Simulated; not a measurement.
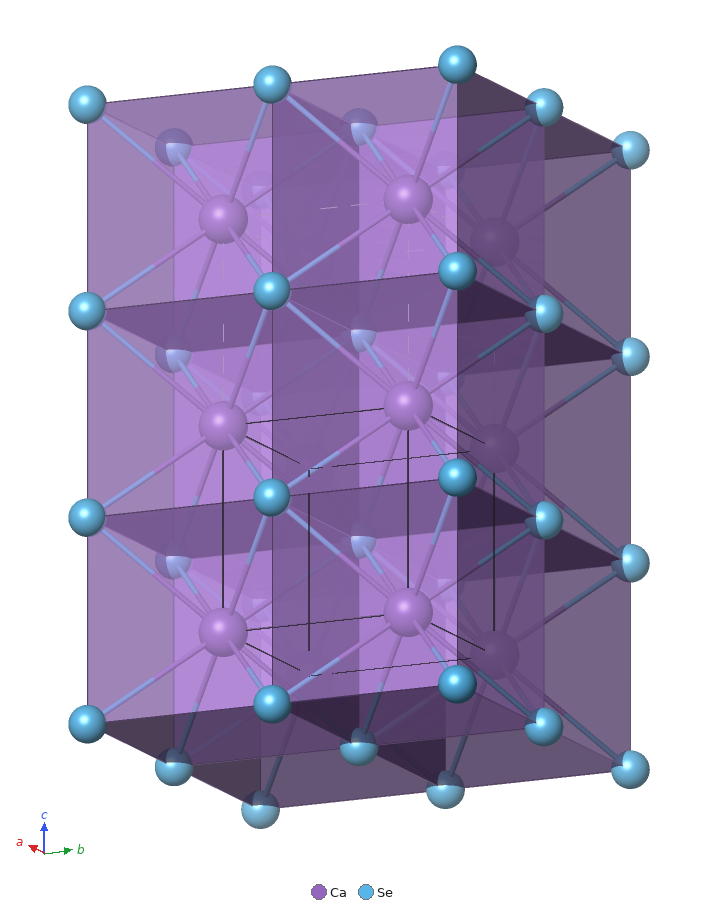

Drawn in the polyhedral manner and seen from a general direction. The solid box is one conventional unit cell, and 1×1×2 cells are shown. A few atoms beyond the faces are included.

CaSe, space group P4/mmm (No. 123), a = 3.63 Å, b = 3.63 Å, c = 3.78 Å, α = 90.00°, β = 90.00°, γ = 90.00°.

Theory: DFT, PBE, plane waves, PAW. Numerical settings: E_cut = 420 eV, k-points about 0.22 Å⁻¹ apart, Fermi-Dirac smearing of 0.02 eV, no spin polarisation.

Question: Does it come out as a metal, or with a gap?

Answer: A semiconductor at this level, with a gap of 0.63 eV, direct.

Question: What is the computed pressure?

Answer: The computed pressure is -1.2 GPa (stretched: it would shrink). The stress isn't hydrostatic: its largest component is 5.0 GPa in size.

Provenance: a structure type filled with these elements by a generator (whether the compound takes this form wasn't checked). The cell was then strained or its atoms displaced on purpose. It went into a calculation with the program.

Cost: the PBE single point behind this (2 atoms in its input) needed 2.6 s of wall time on 4 threads of Arm Neoverse N1. Launch command: `dft run input.yaml --threads 4 --pin off --max-ram 3686MiB --backend cpu --events-out ev --progress --plain --runs-dir out`. The host was shared, so the time is rough. The program was a development build.
